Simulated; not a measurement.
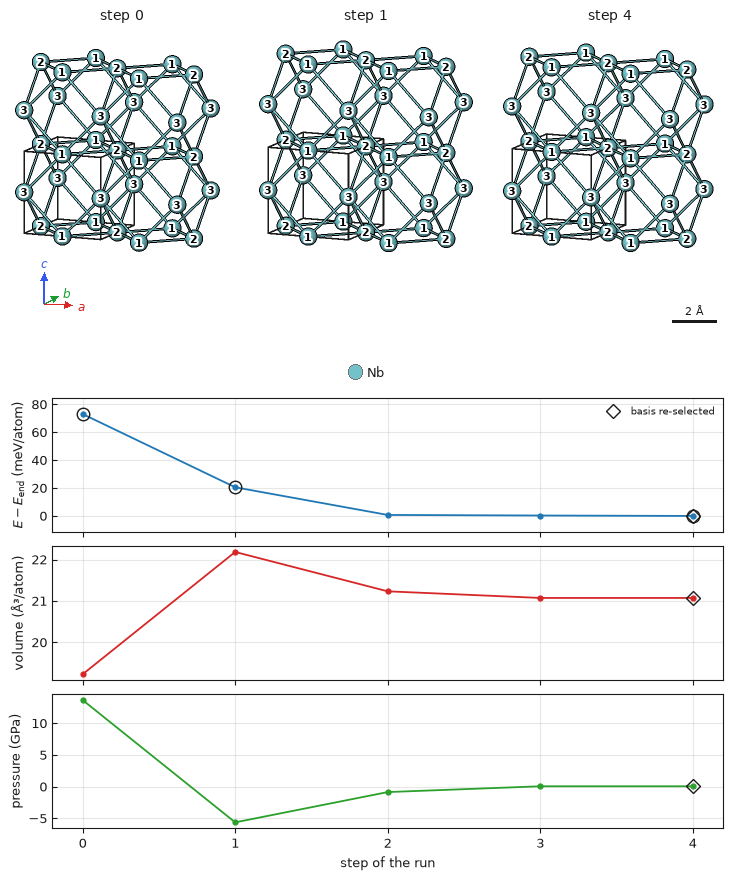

Frames of a relaxation of crystalline Nb (a generated structure, set up in Pm-3m) (coarse preliminary run), marked on the history of the run. A ball-and-stick model of the cell of the calculation, repeated 2 × 1 × 2 with one cell outlined, seen slightly off an axis.

The calculation used an electronic-structure code, DFT PBE, scalar-relativistic, plane waves, PAW. Set-up: plane-wave cutoff 420 eV; k-point mesh 4 × 4 × 4; occupations gaussian; smearing width 0.1 eV; no spin polarisation; cell and atoms relaxed; force threshold 0.04 eV/Å; at most 70 steps.

**Describe the path.**

The atoms keep their places relative to the cell (all moves are under 0.005 Å). Cell: a = b = c 3.864 → 3.984 Å (+3.1 %). Volume +9.6 %. Near-neighbour distances that change, for instance: Nb1–Nb2 2.732 → 2.817 Å. The space group stays Pm-3m (No. 221). After 3 accepted moves (4 points after the start) the energy has fallen by 73.1 meV per atom. All forces vanish by symmetry, so only the cell relaxes. Pressure: 13.66 GPa at the start and 0.07 GPa at the end. At 1 point the geometry stayed and the basis and grid were re-selected for the new cell (energy shift of 0.3 meV per atom at most each time). Energy changes below include the shifts from bases selected anew. From step 0 to 1: volume +15.3 %, energy −52.5 meV per atom. From step 1 to 4: volume −5.0 %, energy −20.6 meV per atom.

```csv
step,"E − E(0), meV/atom","pressure, GPa","volume, Å³/atom",note
0,0.00,13.66,19.231,
1,-52.52,-5.62,22.183,
2,-72.35,-0.85,21.233,
3,-72.77,0.07,21.073,
4,-73.08,0.07,21.073,"same geometry, new basis"
```

Limits of the set-up: the k-point mesh may be coarse for a cell with partly filled bands.

Time and hardware: the PBE cell relaxation behind this (3 atoms in its input) took 5.2 s (wall time) on one thread of Arm Neoverse V2, with a peak memory of 0.29 GiB. Command: `dft run input.yaml --threads 1 --pin off --max-ram 2048MiB --backend cpu --events-out ev --progress --plain --runs-dir out`. The host was shared with other jobs. The program was a development build.
